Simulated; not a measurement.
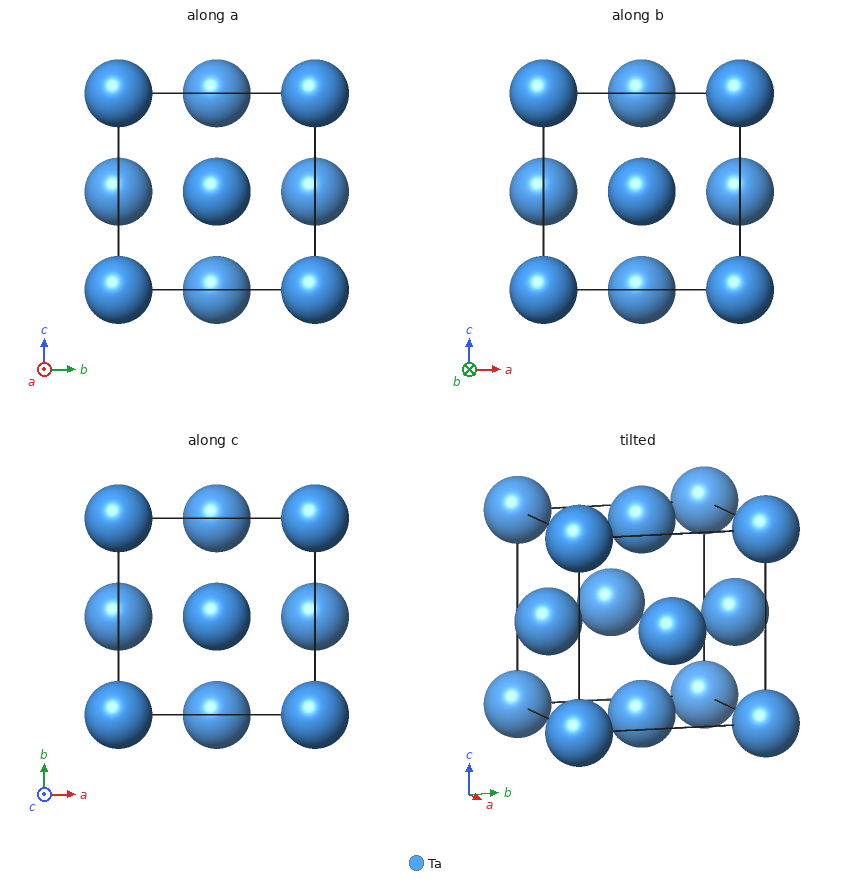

Shown here is a spheres-only view of the crystal, taken along the a axis, along the b axis, along the c axis and slightly off an axis. The conventional unit cell is drawn as a box.

Lattice parameters: a = 4.231 Å, b = 4.231 Å, c = 4.231 Å, α = 90.00°, β = 90.00°, γ = 90.00°.

Put the structure into a table of Wyckoff sites.

Space group Fm-3m (No. 225).
| atom | site | x | y | z |
| --- | --- | --- | --- | --- |
| Ta | 4a | 0.0000 | 0.0000 | 0.0000 |

Provenance: a structure type filled with this element by a generator (whether the element takes this form wasn't checked). Earlier steps of the study may have refined or changed the cell and positions. It went into a calculation with the program.

At this level of theory the cell isn't at rest (stretched, at -7 GPa), so its distances can differ from those at equilibrium, the more so the softer the solid.

Time and hardware: the PBEsol equation of state behind this took 2.6 s of wall time on 2 threads (processor not recorded). The program was a development build.
